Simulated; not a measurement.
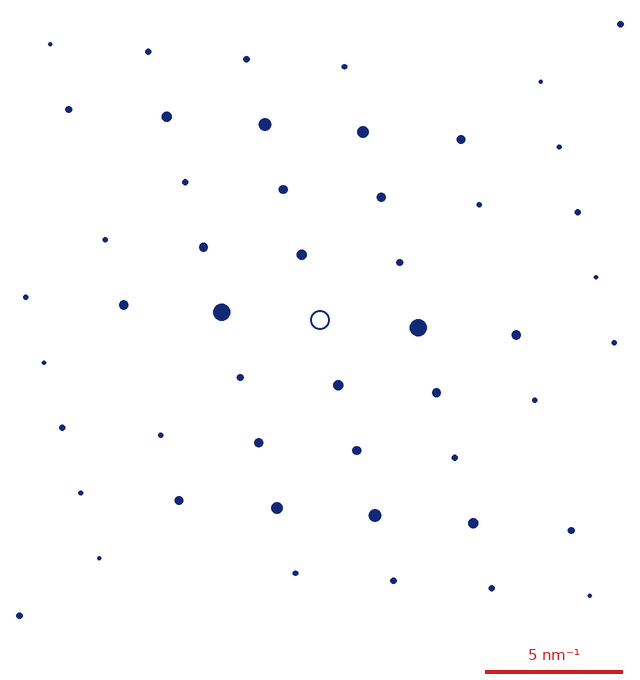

Kinematic zone-axis pattern, calculated for 100 keV electrons with B = 0.5 Å².

It belongs to CaIn2As2, space group P-3m1 (No. 164), a = 4.67 Å, c = 7.67 Å (hexagonal axes). Structure: coordinates from a relaxation (final pressure about -1 GPa) with DFT, PAW plane waves, pbe; the starting structure was generated, so it need not be a known form of this composition.

```
Ca In As
1.0
     4.66792    0.00000    0.00000
    -2.33396    4.04254    0.00000
     0.00000    0.00000    7.66873
Ca In As
1 2 2
Direct
  0.00000 0.00000 0.00000
  0.66667 0.33333 0.64104
  0.33333 0.66667 0.35896
  0.66667 0.33333 0.23164
  0.33333 0.66667 0.76836
```

Q: Measure the pattern against the scale bar and name the zone.

A: The spots form a centred rectangular net whose two shortest vectors correspond to d = 4.04 Å and 2.78 Å, 69.9° apart. They index as 0 1 0 and 1 0 -2 (weak), so the zone axis is ±[201] (or an equivalent direction of <201>).

Run time: the run behind this (5 atoms in its input) took 47 s of wall time on 2 threads of Intel Xeon Platinum 8488C (Sapphire Rapids), with a peak memory of 0.61 GiB. The host was shared, and the program was a development build.
